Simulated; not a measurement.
# Band-structure calculation of MoWSe₄ (part 2 of 2)

Continued. System: MoWSe₄ (Pmmn, 12 atoms in the cell). Method: DFT, PBE with spin-orbit coupling, plane waves, PAW; cutoff 420 eV, 8×2×4 k-mesh, Fermi–Dirac smearing of 0.02 eV. The structure was built on a prototype by a generator; it need not be a known phase. The geometry comes from this level: r2scan-rvv10.

Geometry of the input (Å; fractional positions):
```
3.3031  0.0000  0.0000
0.0000  13.1170  0.0000
0.0000  0.0000  5.7227
W  0.5000  0.5000  0.5845
W  0.0000  0.0000  0.4155
Se 0.0000  0.6265  0.4168
Se 0.5000  0.1265  0.5832
Se 0.0000  0.3735  0.4168
Se 0.5000  0.8735  0.5832
Mo 0.0000  0.5000  0.0822
Mo 0.5000  0.0000  0.9178
Se 0.5000  0.6267  0.9164
Se 0.0000  0.1267  0.0836
Se 0.5000  0.3733  0.9164
Se 0.0000  0.8733  0.0836
```

Output, continued
```
  k-point 1: bands = ["-61.7858", "-61.7858", "-61.7858", "-61.7858", "-48.8385", "-48.8385", "-48.8385", "-48.8385", "-36.0089", "-36.0089", "-36.0089", "-36.0089", "-36.0089", "-36.0089", "-36.0089", "-36.0089", "-35.9939", "-35.9939", "-35.9939", "-35.9939", "-35.9939", "-35.9939", "-35.9939", "-35.9939", "-35.9778", "-35.9778", "-35.9777", "-35.9777", "-35.9775", "-35.9775", "-35.9774", "-35.9774", "-35.9619", "-35.9619", "-35.9617", "-35.9617", "-35.9614", "-35.9614", "-35.9613", "-35.9613",
      "-35.1230", "-35.1230", "-35.1230", "-35.1230", "-35.1220", "-35.1220", "-35.1220", "-35.1220", "-35.1075", "-35.1075", "-35.1075", "-35.1075", "-35.1072", "-35.1072", "-35.1071", "-35.1071", "-35.0978", "-35.0978", "-35.0977", "-35.0977", "-35.0968", "-35.0968", "-35.0967", "-35.0967", "-35.0827", "-35.0827", "-35.0826", "-35.0826", "-35.0813", "-35.0813", "-35.0813", "-35.0813", "-35.0812", "-35.0812", "-35.0811", "-35.0811", "-35.0804", "-35.0804", "-35.0803", "-35.0803",
      "-35.0657", "-35.0657", "-35.0655", "-35.0655", "-35.0642", "-35.0642", "-35.0641", "-35.0641", "-33.2304", "-33.2304", "-33.2304", "-33.2304", "-24.6510", "-24.6510", "-24.6510", "-24.6510", "-23.5166", "-23.5166", "-23.5166", "-23.5166", "-23.4400", "-23.4400", "-23.4400", "-23.4400", "-22.1955", "-22.1955", "-22.1955", "-22.1955", "-22.1225", "-22.1225", "-22.1225", "-22.1225", "-2.4672", "-2.4672", "-2.2528", "-2.2528", "-1.4663", "-1.4663", "-1.1449", "-1.1449",
      "-1.1101", "-1.1101", "-0.9662", "-0.9662", "-0.7290", "-0.7290", "-0.5572", "-0.5572", "5.8355", "5.8355", "6.2535", "6.2535", "6.5945", "6.5945", "6.8922", "6.8922", "7.2752", "7.2752", "7.5156", "7.5156", "7.5374", "7.5374", "8.1904", "8.1904", "8.6828", "8.6828", "9.0715", "9.0715", "9.1073", "9.1073", "9.1920", "9.1920", "9.2701", "9.2701", "9.7877", "9.7877", "9.8448", "9.8448", "9.8898", "9.8898",
      "9.9355", "9.9355", "10.2651", "10.2651", "10.3672", "10.3672", "10.4018", "10.4018", "10.7023", "10.7023", "10.7301", "10.7301", "10.8625", "10.8625", "11.0090", "11.0090", "11.1103", "11.1103", "11.3309", "11.3309", "11.5096", "11.5096", "11.9694", "11.9694", "13.8967", "13.8967", "14.0038", "14.0038", "14.0827", "14.0827", "14.3037", "14.3037", "14.4275", "14.4275", "14.4916", "14.4916", "14.5243", "14.5243"]
  k-point 2: bands = ["-61.7858", "-61.7858", "-61.7858", "-61.7858", "-48.8385", "-48.8385", "-48.8385", "-48.8385", "-36.0089", "-36.0089", "-36.0089", "-36.0089", "-36.0089", "-36.0089", "-36.0089", "-36.0089", "-35.9939", "-35.9939", "-35.9939", "-35.9939", "-35.9939", "-35.9939", "-35.9939", "-35.9939", "-35.9778", "-35.9778", "-35.9777", "-35.9777", "-35.9775", "-35.9775", "-35.9774", "-35.9774", "-35.9619", "-35.9619", "-35.9617", "-35.9617", "-35.9614", "-35.9614", "-35.9613", "-35.9613",
      "-35.1230", "-35.1230", "-35.1230", "-35.1230", "-35.1220", "-35.1220", "-35.1220", "-35.1220", "-35.1075", "-35.1075", "-35.1075", "-35.1075", "-35.1072", "-35.1072", "-35.1072", "-35.1072", "-35.0978", "-35.0978", "-35.0978", "-35.0978", "-35.0968", "-35.0968", "-35.0967", "-35.0967", "-35.0827", "-35.0827", "-35.0827", "-35.0827", "-35.0813", "-35.0813", "-35.0812", "-35.0812", "-35.0812", "-35.0812", "-35.0811", "-35.0811", "-35.0804", "-35.0804", "-35.0803", "-35.0803",
      "-35.0657", "-35.0657", "-35.0655", "-35.0655", "-35.0642", "-35.0642", "-35.0641", "-35.0641", "-33.2303", "-33.2303", "-33.2303", "-33.2303", "-24.6495", "-24.6495", "-24.6495", "-24.6495", "-23.5165", "-23.5165", "-23.5165", "-23.5165", "-23.4388", "-23.4388", "-23.4388", "-23.4388", "-22.1978", "-22.1978", "-22.1978", "-22.1978", "-22.1247", "-22.1247", "-22.1247", "-22.1247", "-1.9726", "-1.9726", "-1.8053", "-1.8053", "-1.7313", "-1.7313", "-1.5487", "-1.5487",
      "-1.1530", "-1.1530", "-1.1098", "-1.1098", "-0.8849", "-0.8849", "-0.8364", "-0.8364", "6.3788", "6.3788", "6.6488", "6.6488", "7.2030", "7.2030", "7.4417", "7.4417", "7.7447", "7.7447", "7.9358", "7.9358", "8.0322", "8.0322", "8.0720", "8.0720", "8.1012", "8.1012", "8.2360", "8.2360", "8.6595", "8.6595", "8.6810", "8.6810", "9.6698", "9.6698", "9.7244", "9.7244", "9.7477", "9.7477", "9.8030", "9.8030",
      "10.0594", "10.0594", "10.2167", "10.2167", "10.3632", "10.3632", "10.3972", "10.3972", "10.4494", "10.4494", "10.4613", "10.4613", "10.8959", "10.8959", "10.9567", "10.9567", "11.0724", "11.0724", "11.0780", "11.0780", "11.1651", "11.1651", "11.2038", "11.2038", "13.5617", "13.5617", "13.6221", "13.6221", "14.1029", "14.1029", "14.1135", "14.1135", "14.2799", "14.2799", "14.3609", "14.3609", "14.4724", "14.4724"]
  k-point 29: bands = ["-61.7809", "-61.7809", "-61.7809", "-61.7809", "-48.8271", "-48.8271", "-48.8271", "-48.8271", "-36.0084", "-36.0084", "-36.0084", "-36.0084", "-36.0081", "-36.0081", "-36.0081", "-36.0081", "-35.9933", "-35.9933", "-35.9933", "-35.9933", "-35.9929", "-35.9929", "-35.9929", "-35.9929", "-35.9778", "-35.9778", "-35.9778", "-35.9778", "-35.9769", "-35.9769", "-35.9769", "-35.9769", "-35.9619", "-35.9619", "-35.9619", "-35.9619", "-35.9611", "-35.9611", "-35.9611", "-35.9611",
      "-35.1217", "-35.1217", "-35.1217", "-35.1217", "-35.1208", "-35.1208", "-35.1208", "-35.1208", "-35.1068", "-35.1068", "-35.1068", "-35.1068", "-35.1059", "-35.1059", "-35.1059", "-35.1059", "-35.0992", "-35.0992", "-35.0992", "-35.0992", "-35.0970", "-35.0970", "-35.0970", "-35.0970", "-35.0830", "-35.0830", "-35.0830", "-35.0830", "-35.0813", "-35.0813", "-35.0813", "-35.0813", "-35.0810", "-35.0810", "-35.0810", "-35.0810", "-35.0794", "-35.0794", "-35.0794", "-35.0794",
      "-35.0653", "-35.0653", "-35.0653", "-35.0653", "-35.0637", "-35.0637", "-35.0637", "-35.0637", "-33.2492", "-33.2492", "-33.2492", "-33.2492", "-24.6895", "-24.6895", "-24.6895", "-24.6895", "-23.5653", "-23.5653", "-23.5653", "-23.5653", "-23.4884", "-23.4884", "-23.4884", "-23.4884", "-22.2422", "-22.2422", "-22.2422", "-22.2422", "-22.1668", "-22.1668", "-22.1668", "-22.1668", "-0.7318", "-0.7318", "-0.7318", "-0.7318", "-0.6859", "-0.6859", "-0.6859", "-0.6859",
      "-0.4914", "-0.4914", "-0.4914", "-0.4914", "-0.4421", "-0.4421", "-0.4421", "-0.4421", "5.7337", "5.7337", "5.7337", "5.7337", "6.0944", "6.0944", "6.0944", "6.0944", "6.9095", "6.9095", "6.9095", "6.9095", "6.9562", "6.9562", "6.9562", "6.9562", "7.9325", "7.9325", "7.9325", "7.9325", "7.9805", "7.9805", "7.9805", "7.9805", "9.0038", "9.0038", "9.0038", "9.0038", "9.0783", "9.0783", "9.0783", "9.0783",
      "9.8705", "9.8705", "9.8705", "9.8705", "9.9189", "9.9189", "9.9189", "9.9189", "10.9231", "10.9231", "10.9231", "10.9231", "11.1259", "11.1259", "11.1259", "11.1259", "11.1977", "11.1977", "11.1977", "11.1977", "11.2729", "11.2729", "11.2729", "11.2729", "13.9114", "13.9114", "13.9114", "13.9114", "14.1222", "14.1222", "14.1222", "14.1222", "14.4610", "14.4610", "14.4610", "14.4610", "14.7611", "14.7611"]
```

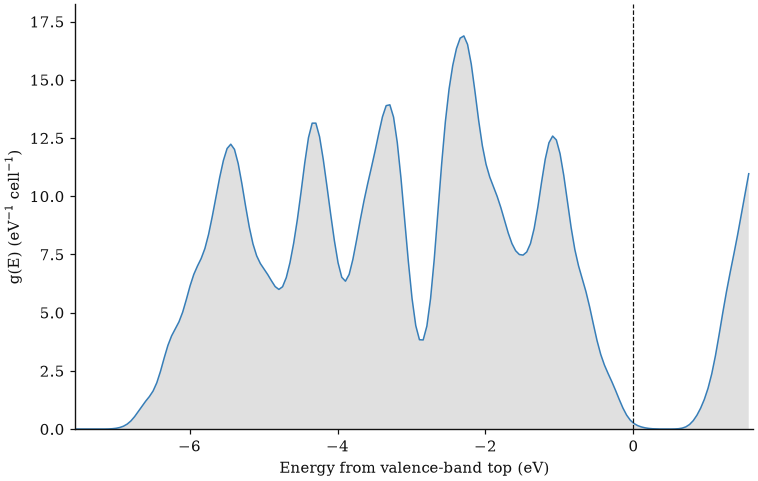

Density of states (the curve is built from the levels of the k mesh with Gaussians 0.3 eV wide, which also blur the band edges), with energies from the valence-band top. There is a gap of 0.94 eV on the k-point mesh. The curves stop near 1.1 eV above the Fermi level, where the computed bands end. Small ripples come from the finite k-point mesh.

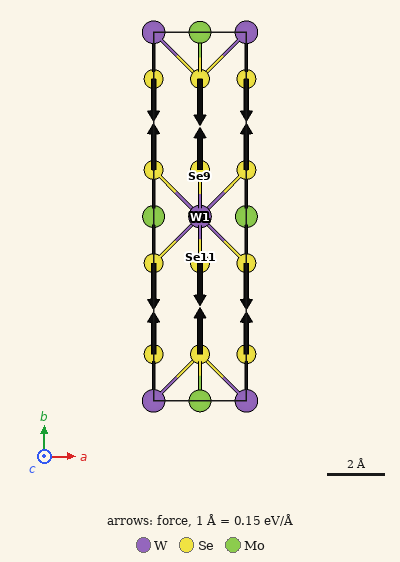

Forces on the atoms as black arrows (ball-and-stick view of the cell of the calculation, along the c axis; atoms are numbered from 1 in the order of the input); the smallest are left out. The largest act on Se3, Se4, Se5, Se6 (0.26 eV/Å); Se9, Se10, Se11, Se12 (0.23 eV/Å). The geometry is not a stationary point of this energy.

Key numbers

| quantity | value |
| --- | --- |
| outcome | converged |
| space group (tolerance 0.01 Å) | Pmmn (59) |
| electrons treated | 184 |
| free energy | −74494.5117 eV |
| Fermi energy | 12.783 eV |
| gap on the k-point mesh | 0.94 eV |
| net moment of the cell | 0.00 μB |
| integrated absolute moment | 0.00 μB |
| pressure | 3.00 GPa |
| largest force (length of the vector) | 0.256 eV/Å |
| wall time | 16 s (CPU time 21 s) |
| peak memory | 1.6 GiB |

Hardware: one NVIDIA H100 GPU, with 2 threads of AMD EPYC 7R13 (Zen 3). The host was shared, and the program was a development build.
